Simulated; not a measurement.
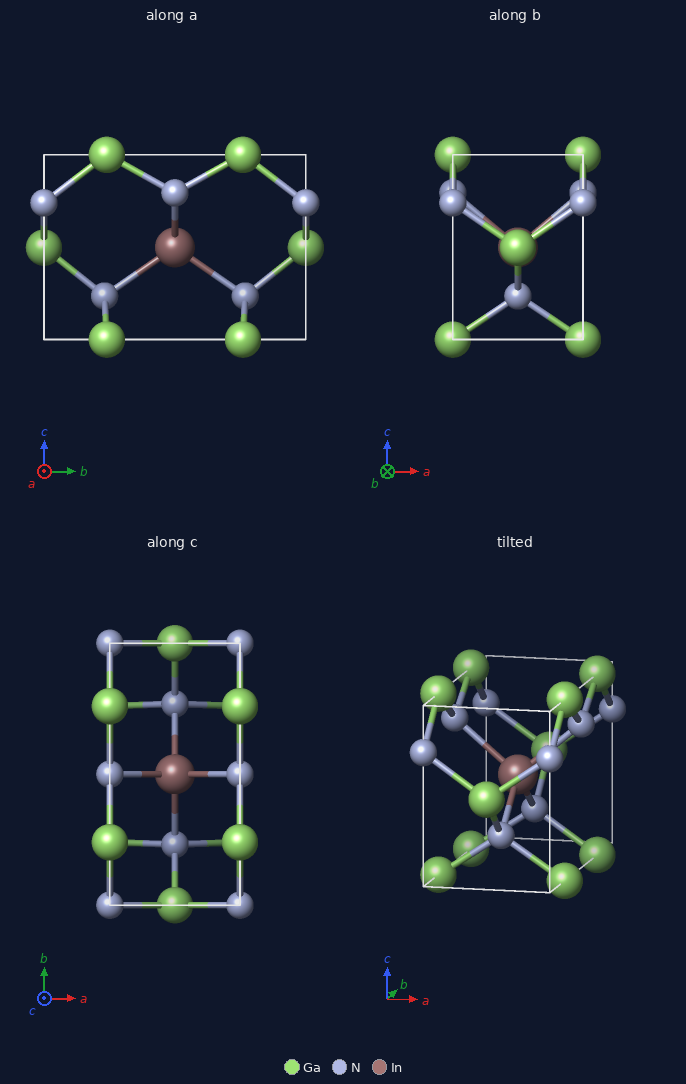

Drawn in the ball-and-stick manner and seen along the a axis, along the b axis, along the c axis and slightly off an axis. The edges of the conventional unit cell are marked.

Lattice parameters: a = 3.2561 Å, b = 6.5534 Å, c = 4.6223 Å, α = 90.000°, β = 90.000°, γ = 90.000°.

From the views, write a CIF in P1 with every atom of the cell, with free fractional coordinates to two decimals.

Answer.
```cif
data_structure
_symmetry_space_group_name_H-M 'P 1'
_symmetry_Int_Tables_number 1
_cell_length_a 3.2561
_cell_length_b 6.5534
_cell_length_c 4.6223
_cell_angle_alpha 90.000
_cell_angle_beta 90.000
_cell_angle_gamma 90.000
_cell_volume 98.63
loop_
_atom_site_label
_atom_site_type_symbol
_atom_site_fract_x
_atom_site_fract_y
_atom_site_fract_z
_atom_site_occupancy
Ga1 Ga 0.00 0.76 0.00 1
N1 N 0.50 0.77 0.24 1
Ga2 Ga 0.50 0.00 0.50 1
N2 N 0.00 0.00 0.74 1
Ga3 Ga 0.00 0.24 0.00 1
N3 N 0.50 0.23 0.24 1
In1 In 0.50 0.50 0.50 1
N4 N 0.00 0.50 0.79 1
```

Provenance: a structure type filled with these elements by a generator (whether the compound takes this form wasn't checked). Earlier steps of the study may have refined or changed the cell and positions. It was the input of a calculation with the program.
